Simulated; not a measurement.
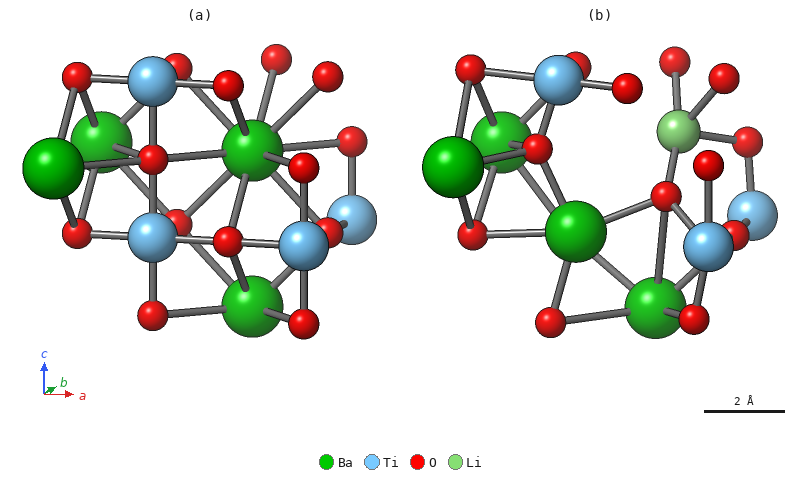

Left: perfect BaTiO$_{3}$. Right: the same region with a pair of point defects, after relaxing the atoms in a supercell of 40 sites. The picture is a ball-and-stick view of the atoms within 5.0 Å of one point, in a slice 4.2 Å thick across the line of sight, seen slightly off an axis.

Theory: DFT, PBEsol, PAW, plane waves. (plane-wave cutoff 420 eV; k-point mesh 1 × 1 × 1; mesh shifted by (0.25, 0.25, 0.25); collinear spin) Fermi-Dirac smearing of 0.01 eV. The axes drawn are those of the host's conventional cell.

**Which defect is it?**

A barium atom is replaced by lithium and a titanium atom is replaced by barium, the two sites 3.4 Å apart.

The charge state of the cell is 0.

**What does the relaxation do around it?**

In the host the Ba atom has 12 O at 2.81 Å; the Li atom ends with 4 O at 2.00 to 2.18 Å. In the host the Ti atom has 6 O at 1.99 Å; the Ba atom ends with 6 O at 2.32 to 2.67 Å. Of the host's atoms, an oxygen atom moves furthest from its site, by 1.58 Å. The Li atom itself moves about 0.83 Å from where it was put, the exact value depending on how a shift of the host is counted. The Ba atom itself moves about 0.60 Å from where it was put, the exact value depending on how a shift of the host is counted. The cell's net moment is 3.00 μB.

Limits of the set-up: the periodic images lie only 7.9 Å apart, so the values are limited by the cell's size.

Run time: the PBEsol relaxation behind this (40 atoms in its input) took 2.4 min on 8 threads of Intel Xeon Platinum 8488C. Launch command: `dft run in.yaml --threads 8 --pin off --max-ram 13300MiB --runs-dir r --events-out ev --progress --plain`. The machine was shared with other jobs. The program was a development build.
